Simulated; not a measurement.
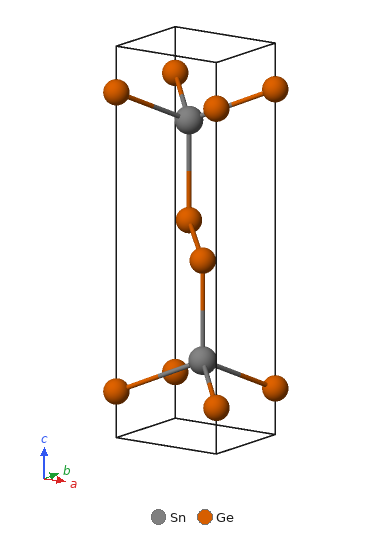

Ball-and-stick representation of a periodic structure, projected slightly off an axis. The parallelepiped is the conventional unit cell. Cell: a = 4.29 Å, b = 4.29 Å, c = 10.55 Å, α = 90.00°, β = 90.00°, γ = 120.00°.

The model was built from a structure type filled with these elements by a generator (whether the compound takes this form wasn't checked). Earlier steps of the study, as a rule a relaxation of our own, may have changed the cell and positions, so they can lie some per cent off the listed ones. It was run through an electronic-structure code as a DFT input.

**Describe the crystal.**

Chemical formula SnGe$_{2}$. Space group: P-3m1 (No. 164). Lattice: primitive hexagonal. One cell contains 2 Sn, 4 Ge, 6 atoms in all. The coordination shell of Sn holds four Ge in a tetrahedral arrangement at about 2.7 Å. Ge takes two kinds of site: 2d with three Ge and one Sn in a tetrahedral arrangement (about 2.6 Å to Ge, 2.7 Å to Sn); 2c with three Sn and one Ge in a distorted tetrahedral arrangement (about 2.7 Å to Sn, 2.5 Å to Ge). The bonds build a three-dimensional framework.

Computational set-up: DFT PBE, scalar-relativistic, plane waves, PAW, plane-wave cutoff 420 eV, a 12×12×4 mesh of k-points, Gaussian smearing of 0.1 eV, no spin polarisation.

**What is the band gap, if any?**

No gap: in this calculation bands cross the Fermi level.

**What does a Bader analysis give?**

Sn +0.31 e; Ge -0.24 to -0.07 e.

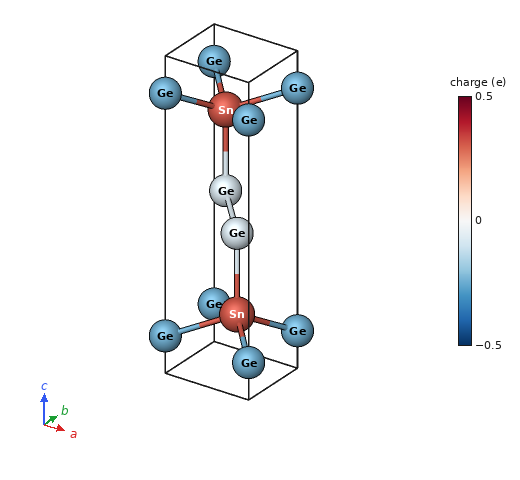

The atoms coloured by those charges. The run's cell of 6 atoms is drawn.

**Is the structure relaxed at this level of theory?**

Yes. The largest force is 0.01 eV/Å. The pressure is 0.0 GPa, close to zero.

Cost: the PBE single point behind this (6 atoms in its input) took 64 s of wall time on 4 threads of Intel Xeon Platinum 8259CL (Skylake/Cascade Lake), with a peak memory of 1.2 GiB. Command: `dft run input.yaml --threads 4 --pin off --max-ram 8192MiB --backend cpu --events-out ev --progress --plain --runs-dir out`. The host was shared, and the program was a development build.
